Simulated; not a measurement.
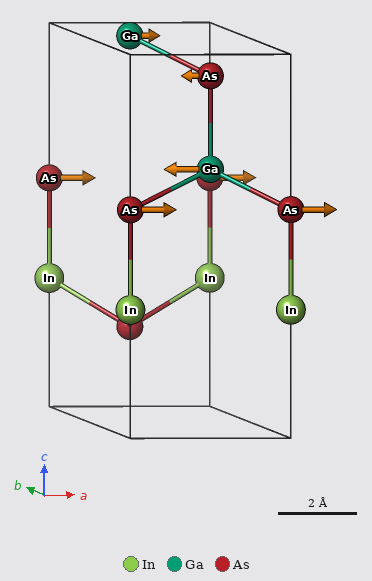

One vibrational mode of a crystal of InGa2As3 (a generated structure) at the zone centre. The orange arrows are the displacements of the atoms (eigenvector over the root of the mass), of arbitrary overall length and sign. Style: ball-and-stick. Shown: the cell of the calculation, from a free direction.

Theory: DFT PBE, scalar-relativistic, plane waves, PAW.

The input:
```yaml
crystal:
  lattice:
    - [4.1672976574, -2.89e-08, 0.0]
    - [-2.0836488037, 3.6089856509, 0.0]
    - [0.0, 0.0, 10.2424658816]
  atoms:
    - { symbol: In, position: [0.0, 0.0, 0.3349130894] }
    - { symbol: Ga, position: [0.3333333333, 0.6666666667, 0.9937052666] }
    - { symbol: Ga, position: [0.6666666667, 0.3333333333, 0.6731663658] }
    - { symbol: As, position: [0.3333333333, 0.6666666667, 0.235901687] }
    - { symbol: As, position: [0.0, 0.0, 0.5956951548] }
    - { symbol: As, position: [0.6666666667, 0.3333333333, 0.9166184364] }
basis:
  ecutwfc: 420
kpoints:
  mp_grid: { grid: [12, 12, 4] }
hamiltonian:
  xc: pbe
scf:
  occupations: { method: fermi_dirac, width: 0.15 }
output:
  eigenvalues: true
phonons:
  method: dfpt
  eigenvectors: true
  qmesh: [2, 2, 1]
  temperatures: { t_max: 1000, t_step: 100 }
  qpath:
    path:
      - [[0.0, 0.0, 0.0], [0.5, 0.0, 0.0], [0.33333333, 0.33333333, 0.0], [0.0, 0.0, 0.0], [0.0, 0.0, 0.5], [0.5, 0.0, 0.5], [0.33333333, 0.33333333, 0.5], [0.0, 0.0, 0.5]]
      - [[0.5, 0.0, 0.5], [0.5, 0.0, 0.0]]
      - [[0.33333333, 0.33333333, 0.5], [0.33333333, 0.33333333, 0.0]]
    npoints: 8
```

Command:
```bash
dft run input.yaml --threads 4 --pin off --max-ram 8192MiB --backend cpu --events-out ev --progress --plain --runs-dir out
```

The frequencies depend somewhat on the k-mesh and the smearing.

> Give the symmetry, activity and frequency of this mode.

This is the E mode (doubly degenerate; one member of the set is drawn) at 225 cm⁻¹, optical level 7 of 10, counted from below, infrared- and Raman-active by symmetry. The In and As (1b) atoms hardly move; the Ga (1c) and As (1c) sublattices move against the As (1a) and Ga (1b) sublattices, along a; it stretches the As–Ga bonds (2.53 Å); the kinetic energy is shared as As 51 %, Ga 49 %. In this calculation the crystal has no gap, so free carriers would screen its infrared response.

The PBE phonon run behind this took 20 min (wall time) on 4 threads of Arm Neoverse V2, with a peak memory of 3.4 GiB. The host was shared with other jobs. The program was a development build.
